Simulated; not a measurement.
## Band-structure calculation of MgZnO₂ (part 1 of 2)

- system: MgZnO₂ (C222, 4 atoms in the cell)
- method: DFT, HSE06, plane waves, PAW, no spin polarisation (unnamed code)

The structure was built on a prototype by a generator; it need not be a known phase. The geometry comes from this level: r2SCAN (a point of a series of strains). It belongs to a series of runs on one base structure; here: shear_xy strain -2.1%. Figures and captions count atoms from 1; the log counts them from 0 in places.

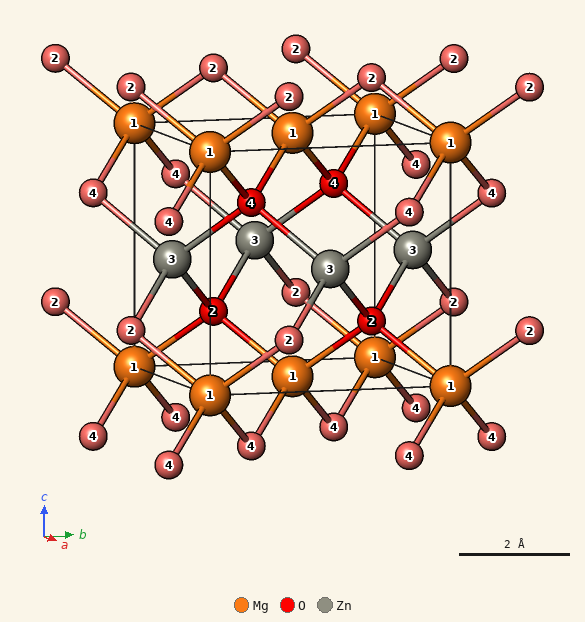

*The input geometry (ball-and-stick view of the cell 2 times as large as that of the calculation, set on its symmetry axes, seen slightly off an axis; neighbours outside the cell are drawn fainter; atoms are numbered from 1 in the order of the input).*

## Input
```yaml
crystal:
  lattice:
    - [3.2402286085, -0.033860389, 0.0]
    - [-0.033860389, 3.2402286085, 0.0]
    - [0.0, 0.0, 4.4964553737]
  atoms:
    - { symbol: Mg, position: [0.0, 0.0, 0.0] }
    - { symbol: O, position: [0.0, 0.5, 0.2469693231] }
    - { symbol: Zn, position: [0.5, 0.5, 0.5] }
    - { symbol: O, position: [0.5, 0.0, 0.7530306769] }
kpoints:
  mp_grid: { grid: [6, 6, 4] }
  band_path:
    path:
      - [0.0, 0.0, 0.0]
      - [0.0, 0.5, 0.0]
      - [0.5, 0.5, 0.0]
      - [0.0, 0.0, 0.5]
      - [0.0, 0.5, 0.5]
      - [0.5, 0.5, 0.5]
    npoints: 1
hamiltonian:
  xc: hse06
scf:
  occupations: { method: fixed }
  n_extra_bands: 5
output:
  forces: true
  stress: true
  eigenvalues: true
  write_density: true
  write_potential: true
  elf: true
  volumetric_format: npy
```

Run on 4 threads of an x86-64 CPU, shared host.

Run as:
```bash
dft run input.yaml --threads 4 --pin off --max-ram 3686MiB --backend cpu --events-out ev --progress --plain --runs-dir out
```

## The program's output
```
Warning: output.stress: scf.convergence.dr2_threshold = 1e-7 eV (the SCF's general default) is looser than the 4e-10 eV advised for a printed stress (1e-10 eV for each atom of the cell: 4). What an SCF threshold leaves in a stress goes as its square root, and in the free energy as the threshold itself, and one threshold admits the most on a small cell: of the crystals measured, under no hybrid functional and no lock of the moments, on runs that ended without the residual-converged pass, on stresses that held no estimate of that error, the worst erred by over 100 MPa in a component at 1e-7 eV an atom and by under 5 at 1e-10. Set scf.convergence.dr2_threshold to 4e-10 eV or tighter. The threshold is an SCF's pass mark: one that does not reach it within its budget of iterations ends unconverged, or closes short of it on a stop that the run arms, and scf.convergence.dr2_threshold's page says what that costs each kind of run
Warning: output.stress: scf.exx.energy_threshold = 1e-6 eV is looser than the 4e-8 eV advised for a stress under a hybrid functional (1e-8 eV for each atom of the cell: 4). Every SCF of the exchange loop can meet its threshold on dr2 while the loop round them stops early: no threshold on dr2 bounds what that leaves in the stress. Set scf.exx.energy_threshold to 4e-8 eV or tighter. The threshold is the loop's pass mark: a loop that does not reach it within its budget of cycles ends unconverged, and scf.exx.energy_threshold's page has the law
scf.n_extra_bands = 5 over 17 filled bands (N_el = 34.0): the run solves 22 bands
Engine: dft, x86_64-unknown-linux-gnu
Pseudopotentials: kind: paw
Pseudopotential: Mg, paw, valence charge 10, recommended cutoff 420 eV (normal), Mg.paw
Pseudopotential: O, paw, valence charge 6, recommended cutoff 420 eV (normal), O.paw
Pseudopotential: Zn, paw, valence charge 12, recommended cutoff 420 eV (normal), Zn.paw
Functional definition: HSE06
  parameter a = 0.25
  parameter omega = 0.11/bohr
  exchange = pbe_x - a*pbe_x_sr(omega) + a*exact_x_sr(omega)
  correlation = pbe_c
davidson cushion auto → on  (no smearing: the cushion is to keep the highest requested band from converging to the state above it; pin scf.eigensolver.cushion to override)
Crystal: 4 atoms, lattice volume = 47.203 Å³
Basis set: ecut = 420 eV, 931 PW (Γ), exchange–correlation on 48×48×64 points (8 copies of the dense FFT grid, shifted against one another)
Bands: 22, of which v1, the nominal top of the filled ones, is band 17 counted from 1 (16 counted from 0)
Symmetry: 4 space group operations
Space group: C222 (ITA 21), of the structure as read, at distance tolerance 3.6e-5 Å
k-points: 39 of 144 (time reversal used)
Non-local potential: Mg, projectors of the file, l = 0: 3, l = 1: 2, l = 2: 1
Non-local potential: O, projectors of the file, l = 0: 2, l = 1: 2, l = 2: 1
Non-local potential: Zn, projectors of the file, l = 0: 2, l = 1: 2, l = 2: 3, l = 3: 1
PAW form: soft (Blöchl's): semilocal exchange-correlation on the pseudo side does not see the compensation charge
PAW frozen core: Mg, regenerated for the run's functional, and the local potential with it (the file was generated under x = pbe(κ = 0.804, μ = 0.2195149727645171), c = pbe(β = 0.06672455060314922))
PAW frozen core: O, regenerated for the run's functional, and the local potential with it (the file was generated under x = pbe(κ = 0.804, μ = 0.2195149727645171), c = pbe(β = 0.06672455060314922))
PAW frozen core: Zn, regenerated for the run's functional, and the local potential with it (the file was generated under x = pbe(κ = 0.804, μ = 0.2195149727645171), c = pbe(β = 0.06672455060314922))
PAW one-centre angular grid: Mg, 110 points (default); XC on 96 Gauss nodes
PAW one-centre angular grid: O, 110 points (default); XC on 96 Gauss nodes
PAW one-centre angular grid: Zn, 590 points (default); XC on 64 Gauss nodes
Initial density: superposition of atomic densities (neutral atoms: chi_scale 0, normalization atom), corrected by the library's trained network
Initial wavefunctions: pseudopotential atomic-orbital guess
Functional: x = pbe(κ = 0.804, μ = 0.2195149727645171), c = pbe(β = 0.06672455060314922), warm-up for x = pbe(κ = 0.804, μ = 0.2195149727645171) + 0.25 (exact − pbe) at short range (hse, ω = 0.20786987370883472 Å⁻¹), c = pbe(β = 0.06672455060314922); HSE06 as pw.x's `hse` composes it (authors' and Libxc's form: `xc: wpbeh`)
SCF iter   1: F=—  HF=-6380.800221 eV  |F-HF|=—  |Δ(HF+E_count)|=         —  Δρ=1.71e-3  dr2=1.23e-3  ethr=1.77e-3  ⟨swp⟩=9.2  Hψ=4277  notcnv=0
preconditioner: auto → none  [insulator: Δε(μ)=1.986 eV  Ē_g=14.149 eV  n_scr=14 (ndim 8)  ℏωp=27.6 eV  f_vac=0.012]
SCF iter   2: F=—  HF=-6380.800374 eV  |F-HF|=—  |Δ(HF+E_count)|=   1.54e-4  Δρ=1.43e-3  dr2=5.60e-4  ethr=3.63e-6  ⟨swp⟩=4.4  Hψ=3326  notcnv=0  defer=2
iter 3 solved again at ethr=5.47e-8 eV; its pass at ethr=1.65e-6 eV (dr2=1.86e-5 eV) is discarded
SCF iter   3: F=-6380.800138 eV  HF=-6380.800142 eV  |F-HF|=3.99e-6  |Δ(HF+E_count)|=   2.33e-4  Δρ=3.14e-4  dr2=1.86e-5  ethr=5.47e-8  ⟨swp⟩=2.4  Hψ=4394  notcnv=0
SCF 1 stopped early in 3 iterations: F = -6380.800138 eV  dr2 = 1.86e-5
  greatest PAW one-centre occupation: 1.000 electrons in one spin orbital (limit 2), on the Mg atom at site 0 (counted from 0), in its partial waves of l = 0
Initial density: handed on by an earlier stage of this run
Initial wavefunctions: those handed on with the density
Functional: x = pbe(κ = 0.804, μ = 0.2195149727645171) + 0.25 (exact − pbe) at short range (hse, ω = 0.20786987370883472 Å⁻¹), c = pbe(β = 0.06672455060314922); HSE06 as pw.x's `hse` composes it (authors' and Libxc's form: `xc: wpbeh`)
Exchange kernel: α = 0.2500, screened, ω = 0.2079 Å⁻¹, Wigner–Seitz truncation, v(0) = 1043.9592 eV·Å³, q-mesh 6×6×4, nearest image of the exchange supercell L = 17.99 Å, pair-density grid 18×18×25, without the augmentation charges, whose exchange is taken in its separable form by FFT convolution over the k-point mesh (sized by the pseudopotential files, 24×24×32 at the most), smooth part of the exact exchange by density-matrix convolution
Frozen-core exchange: fock
SCF iter   1: F=—  HF=-6380.838819 eV  |F-HF|=—  |Δ(HF+E_count)|=         —  Δρ=1.97e-2  dr2=1.04e-1  ethr=5.48e-7  ⟨swp⟩=7.4  Hψ=4701  notcnv=0
preconditioner: auto → none  [insulator: Δε(μ)=3.717 eV  Ē_g=16.921 eV  n_scr=14 (ndim 8)  ℏωp=27.6 eV  f_vac=0.013]
SCF iter   2: F=—  HF=-6380.806831 eV  |F-HF|=—  |Δ(HF+E_count)|=   3.20e-2  Δρ=4.36e-3  dr2=6.39e-3  ethr=5.48e-7  ⟨swp⟩=5.0  Hψ=3753  notcnv=0
SCF iter   3: F=—  HF=-6380.817542 eV  |F-HF|=—  |Δ(HF+E_count)|=   1.07e-2  Δρ=4.67e-3  dr2=5.33e-3  ethr=5.48e-7  ⟨swp⟩=4.4  Hψ=3449  notcnv=0
SCF iter   4: F=—  HF=-6380.816558 eV  |F-HF|=—  |Δ(HF+E_count)|=   9.84e-4  Δρ=1.73e-3  dr2=6.81e-4  ethr=5.48e-7  ⟨swp⟩=4.0  Hψ=2968  notcnv=0
SCF iter   5: F=—  HF=-6380.817312 eV  |F-HF|=—  |Δ(HF+E_count)|=   7.54e-4  Δρ=8.55e-4  dr2=2.20e-4  ethr=5.48e-7  ⟨swp⟩=4.0  Hψ=2686  notcnv=0
SCF iter   6: F=—  HF=-6380.817236 eV  |F-HF|=—  |Δ(HF+E_count)|=   7.57e-5  Δρ=2.96e-4  dr2=4.52e-5  ethr=5.48e-7  ⟨swp⟩=3.0  Hψ=2588  notcnv=0
SCF iter   7: F=-6380.817224 eV  HF=-6380.817225 eV  |F-HF|=9.11e-7  |Δ(HF+E_count)|=   1.15e-5  Δρ=4.27e-5  dr2=9.53e-7  ethr=1.07e-7  ⟨swp⟩=3.0  Hψ=2175  notcnv=0
SCF 2 stopped early in 7 iterations: F = -6380.817224 eV  dr2 = 9.53e-7
  Residual-converged pass: ⟨swp⟩=3.9  Hψ=2798  notcnv=0  max |occ|·‖R‖ = 6.4e-6 eV (tolerance 6.7e-6 eV)  dr2=9.25e-7  dr2_onsite=1.11e-7  max |Δocc| = 0.0e0
hybrid outer 1: dexx = +1.620e-2 eV, tail = 8.62e-5 eV
Exchange kernel: α = 0.2500, screened, ω = 0.2079 Å⁻¹, Wigner–Seitz truncation, v(0) = 1043.9592 eV·Å³, q-mesh 6×6×4, nearest image of the exchange supercell L = 17.99 Å, pair-density grid 18×18×25, without the augmentation charges, whose exchange is taken in its separable form by FFT convolution over the k-point mesh (sized by the pseudopotential files, 24×24×32 at the most), smooth part of the exact exchange by density-matrix convolution
Frozen-core exchange: fock
SCF iter   1: F=—  HF=-6380.816482 eV  |F-HF|=—  |Δ(HF+E_count)|=         —  Δρ=1.21e-4  dr2=5.11e-6  ethr=1.27e-6  ⟨swp⟩=2.9  Hψ=1971  notcnv=0
preconditioner: auto → none  [insulator: Δε(μ)=3.665 eV  Ē_g=16.728 eV  n_scr=14 (ndim 8)  ℏωp=27.6 eV  f_vac=0.027]
SCF iter   2: F=—  HF=-6380.816482 eV  |F-HF|=—  |Δ(HF+E_count)|=   2.97e-7  Δρ=1.63e-5  dr2=2.53e-7  ethr=1.06e-8  ⟨swp⟩=4.0  Hψ=2996  notcnv=0
SCF iter   3: F=—  HF=-6380.816483 eV  |F-HF|=—  |Δ(HF+E_count)|=   1.10e-6  Δρ=1.70e-5  dr2=8.56e-8  ethr=2.21e-10  ⟨swp⟩=4.2  Hψ=3146  notcnv=0  defer=3
SCF iter   4: F=—  HF=-6380.816483 eV  |F-HF|=—  |Δ(HF+E_count)|=   2.58e-8  Δρ=2.37e-6  dr2=5.26e-9  ethr=2.21e-10  ⟨swp⟩=3.0  Hψ=2256  notcnv=0
SCF iter   5: F=-6380.816483 eV  HF=-6380.816483 eV  |F-HF|=2.50e-9  |Δ(HF+E_count)|=   2.36e-8  Δρ=3.21e-6  dr2=2.97e-9  ethr=4.20e-12  ⟨swp⟩=4.6  Hψ=2910  notcnv=0  defer=6
SCF 3 converged in 5 iterations: F = -6380.816483 eV  dr2 = 2.97e-9
  Residual-converged pass: ⟨swp⟩=3.0  Hψ=2006  notcnv=0  max |occ|·‖R‖ = 6.1e-7 eV (tolerance 6.3e-7 eV)  dr2=2.96e-9  dr2_onsite=7.04e-10  max |Δocc| = 0.0e0
```

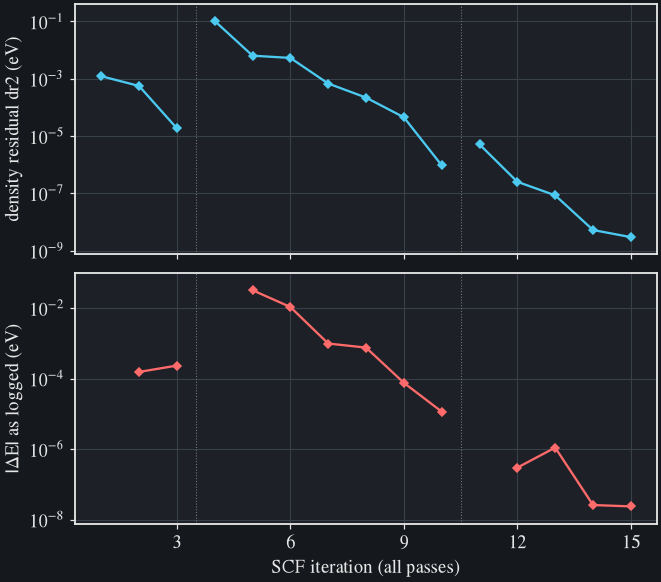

*Convergence of the self-consistent field: density residual dr2 and size of the energy change against the SCF iteration. The run starts with a semilocal functional; after that each stretch between dotted lines is one SCF of the hybrid functional between two exact rebuilds of the exchange operator by the outer loop. Early passes are stopped at a loose threshold.*

The passes take 3, 7 and 5 iterations.

```
hybrid outer 2: dexx = +1.101e-6 eV, tail = 3.25e-8 eV, Δε = 4.87e-3 eV (about 1.41e-4 eV left of the loop's levels), ΔF = 8.57e-4 eV/Å (tail 3.11e-4)
the search or the solves at the SCF's close seem to have found levels that the self-consistency loop had missed (the run counts 1). By its estimate they hold under 1e-12 electrons; where the run keeps them, the occupations were computed again with them
NSCF: frozen V_eff on 6 k-points
hybrid SCF converged: 2 outer / 12 inner (+3 warm-up), last move |dexx| = 1.10e-6 eV, tail = 3.25e-8 eV
Stability not checked: this state was not tested for a lower state beside it, because the functional holds exact exchange (a hybrid, or Hartree-Fock), whose exchange loop this test does not read (fock_operator; see scf.lower_state_search)
Free energy (F): -6380.816483 eV
Frozen-core exchange: fock
Harris-Foulkes:  -6380.816483 eV  (|F-HF|=2.50e-9)
Internal energy: -6380.816483 eV  (E = F + TS)
E sigma→0 (E₀):  -6380.816483 eV
Fermi energy:    4.918178 eV
--- Per-component energies (eV) ---
  E_band       = -384.837509
  E_kinetic    = 562.305898
  E_local      = -3874.772020  (includes V_loc(G=0)·N_el)
  E_nonlocal   = 811.637409
  E_hartree    = 1496.829649
  E_xc         = -251.469945
  E_vxc        = -222.502110  (∫ρ·V_xc dr)
  E_exx        = -132.735876  (= α·E_x^exact, valence–valence)
  E_paw        = -2373.592921  (= ΣΔE_a)
  E_vpaw       = -389.701174  (= ΣTr[D̂ρ^β])
  E_aug_tail   = 0.004545  (compensation charges beyond the density's cutoff)
  E_ewald      = -2619.575687
  E_core_change = 0.552466  (= ΣΔE_core)
  E_smearing   = -0.000000  (= −TS)
  E_closure    = 0.000000  (closes the sum)
  Σ components = -6380.816483   (vs F -6380.816483, Δ=0.00e0)
--- Forces (eV/Å), atoms counted from 1 ---
  atom   1  Mg    -0.00000000    -0.00000000     0.00000000
  atom   2  O      0.00000000     0.00000000    -0.05114927
  atom   3  Zn    -0.00000000    -0.00000000     0.00000000
  atom   4  O      0.00000000    -0.00000000     0.05114927
  max |Σ_I F_I| component: 2.60e-17 eV/Å
```

Cost: the HSE06 single point behind this (4 atoms in its input) took 1.7 min of wall time on 4 threads (processor not recorded). The unnamed code was a development build.
